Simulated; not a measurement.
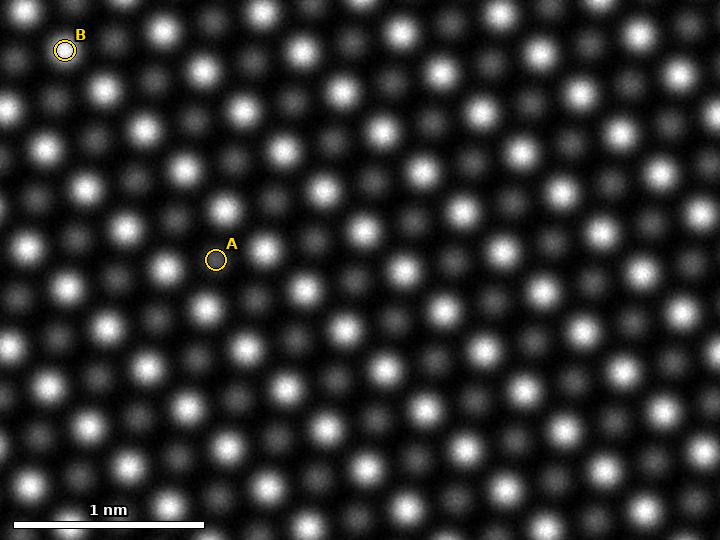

HAADF-like image of ThSb (P4_2/mmc, No. 131) along [110]. The image is simulated as a sum over atoms of Z^1.8, blurred by a 1.30 Å probe (no channelling). The probe carries 25 % of its weight in a tail 2.5 times as wide. Shot noise was added. Structure: coordinates from a relaxation at fixed volume with DFT PBEsol, scalar-relativistic, plane waves, PAW; the starting structure was generated, so it need not be a known form of this composition.

```cif
data_structure
_symmetry_space_group_name_H-M 'P4_2/mmc'
_symmetry_Int_Tables_number 131
_cell_length_a 4.2340
_cell_length_b 4.2340
_cell_length_c 8.8043
_cell_angle_alpha 90.000
_cell_angle_beta 90.000
_cell_angle_gamma 90.000
_cell_volume 157.83
loop_
_atom_site_label
_atom_site_type_symbol
_atom_site_symmetry_multiplicity
_atom_site_Wyckoff_symbol
_atom_site_fract_x
_atom_site_fract_y
_atom_site_fract_z
_atom_site_occupancy
Th1 Th 2 c 0.00000 0.50000 0.00000 1
Sb1 Sb 2 e 0.00000 0.00000 0.25000 1
```

### What lies under each ring?

A: Sb (1 Sb per 5.99 Å along the beam; about 35 % of the brightest peak). B: Th (1 Th per 5.99 Å along the beam; the brightest kind). Brightness is counted from the darkest point of the image.

Time and hardware: a run of the PBEsol fixed-volume relaxation behind this (4 atoms in its input) took 33 s of wall time on 4 threads of Arm Neoverse N1, with a peak memory of 0.61 GiB. The command was `dft run input.yaml --threads 4 --pin off --max-ram 4096MiB --backend cpu --events-out ev --progress --plain --runs-dir out`. The host was shared with other jobs. The program was a development build.
